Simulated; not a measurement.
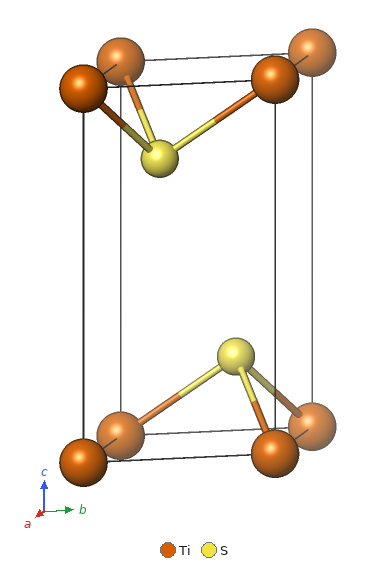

Ball-and-stick drawing of the structure, looking slightly off an axis. The edges of the unit cell are marked.

Cell parameters: a = 3.41 Å, b = 3.46 Å, c = 6.47 Å, α = 90.00°, β = 90.00°, γ = 119.51°.

**What is the formula unit?**

TiS$_{2}$. The cell holds 1 Ti, 2 S, counting shared atoms by their share.

**Describe the environment of the S atoms.**

Each S has three Ti in a trigonal pyramidal arrangement at about 2.4 Å.

**What is the topology of the bonding, in broad terms?**

The contacts within bonding distance build TiS2 layers parallel to (001).

**From which higher-symmetry structure does this one deviate slightly?**

Strictly the space group is C2/m (No. 12, within 0.01 Å). It is a distorted form of a primitive hexagonal structure, space group P-3m1 (No. 164) within 0.25 Å: cadmium iodide (CdI₂, 1T) type.

The initial geometry was a structure type known for this compound. The cell was then strained or its atoms displaced on purpose. It was run through an electronic-structure code as a DFT input.

Time and hardware: the PBE single point with spin-orbit coupling behind this (3 atoms in its input) took 30 s of wall time on 4 threads of Arm Neoverse V2, with a peak memory of 1 GiB. The host was shared with other jobs. The program was a development build.
